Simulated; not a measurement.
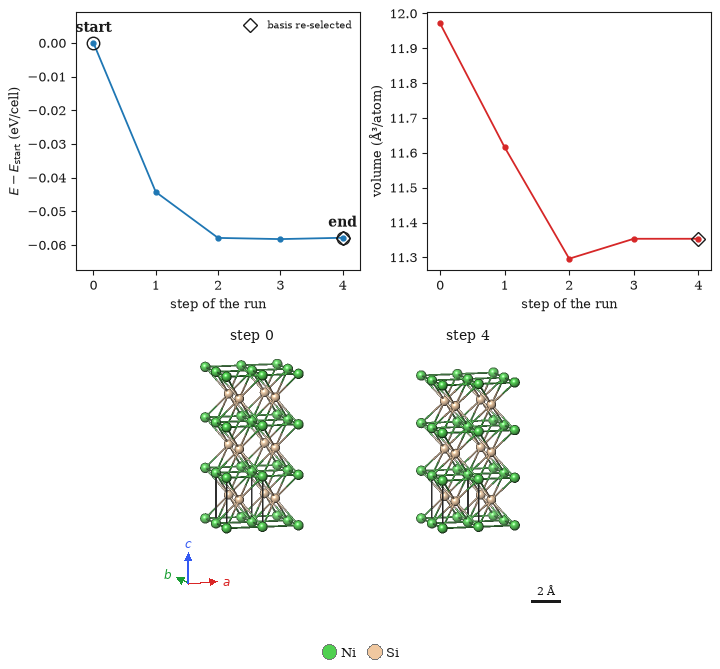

First and last geometry of a relaxation of crystalline SiNi (built on the CuAu (L1_0) type) (coarse preliminary run), with the history of the run. A ball-and-stick model of the cell of the calculation, repeated 2 × 2 × 3 with one cell outlined, seen slightly off an axis.

These are results of DFT PBE, scalar-relativistic, plane waves, PAW, not measurements. Settings: plane-wave cutoff 420 eV; k-point mesh 8 × 8 × 6; occupations gaussian; smearing width 0.1 eV; no spin polarisation; cell and atoms relaxed; force threshold 0.05 eV/Å; at most 80 steps.

> Read the history and describe the run.

It converged. Over 3 accepted moves (4 points after the start) the energy falls by 57.8 meV per cell of the calculation. All forces vanish by symmetry, so only the cell relaxes. The pressure goes from −8.22 to 0.11 GPa. At 1 point the geometry stayed and the basis and grid were re-selected for the new cell (energy shift of 0.4 meV per cell of the calculation at most each time). No atom moves by more than 0.005 Å relative to the cell. Cell: a = b 2.601 → 2.609 Å (+0.3 %), c 3.538 → 3.336 Å (−5.7 %). Volume −5.2 %. Among the contacts that change: Ni–Si 2.552 → 2.487 Å, Ni–Ni 2.601 → 2.609 Å. The space group stays P4/mmm (No. 123).

| step | E − E(0), meV/atom | pressure, GPa | volume, Å³/atom | note |
| --- | --- | --- | --- | --- |
| 0 | 0.00 | -8.22 | 11.971 |  |
| 1 | -22.12 | -3.71 | 11.616 |  |
| 2 | -28.93 | 1.03 | 11.296 |  |
| 3 | -29.11 | 0.10 | 11.353 |  |
| 4 | -28.91 | 0.11 | 11.353 | same geometry, new basis |

Time and hardware: a run of the PBE cell relaxation behind this (2 atoms in its input) took 6.4 s (wall time) on one thread of Arm Neoverse V2, with a peak memory of 0.3 GiB. Command: `dft run input.yaml --threads 1 --pin off --max-ram 2560MiB --backend cpu --events-out ev --progress --plain --runs-dir out`. The host was shared with other jobs. The program was a development build.
